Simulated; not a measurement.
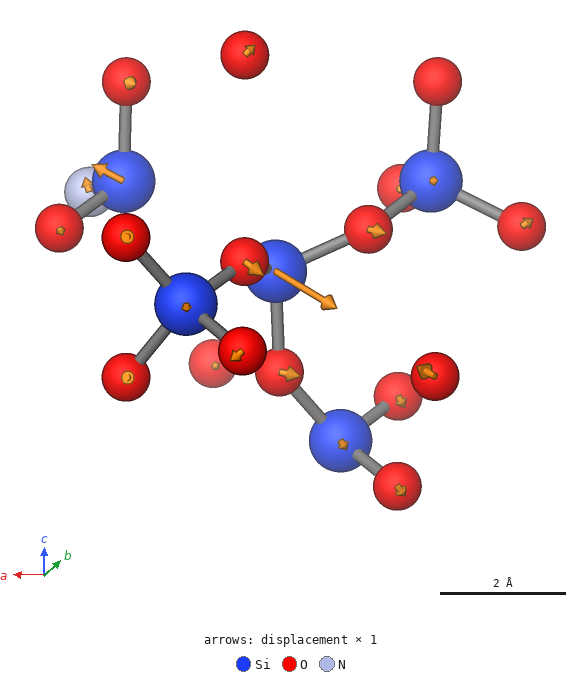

This is a relaxation of a defect cell of composition Si₂₄O₄₆N (cell charge +2). The starting structure is drawn; orange arrows show the displacements, at their true length.

Style: ball-and-stick. Shown: the atoms within 4.2 Å of the atom that moves most (axes of the cell of the calculation, reduced to other axes (origin shifted)), from a free direction. Lengths and directions refer to the drawn axes.

Level of theory: DFT, PBEsol, PAW, plane waves. Set-up: plane-wave cutoff 420 eV; k-point mesh 1 × 1 × 1; mesh shifted by (0.25, 0.25, 0.25); collinear spin; atoms relaxed in a fixed cell; force threshold 0.03 eV/Å; at most 80 steps.

Q: Which element moves most?

A: Silicon: up to 1.39 Å, against 0.47 Å for oxygen.

Q: What happened in the run?

A: The energy falls by 5.065 eV per cell of the calculation in 18 geometry steps. Largest force component: 2.7 eV/Å at the start, 0.015 eV/Å at the end. The atom that moves furthest is a Si atom (1.39 Å along [−2 1 −2]). Largest moves by element: Si 1.39 Å, O 0.47 Å, N 0.26 Å. The cell doesn't change. Some distances before and after: Si–Si 3.009 → 4.916 Å, O–Si 3.667 → 1.819 Å, O–Si 1.627 → 1.552 Å, O–Si 1.657 → 1.607 Å. New near contacts form, among them: O–Si (3.67 → 1.82 Å). Bond angles that change, for instance: Si–O–Si 141.6° → 159.7°, O–Si–N 107.9° → 121.2°, O–Si–N 107.3° → 117.9°. The run took 16 s on 1 × NVIDIA GB200 with 8 threads of Arm Neoverse-V2, peak memory 1.8 GiB.

Limits of the set-up: the cell is charged, on a uniform background, and energies carry no finite-size correction.
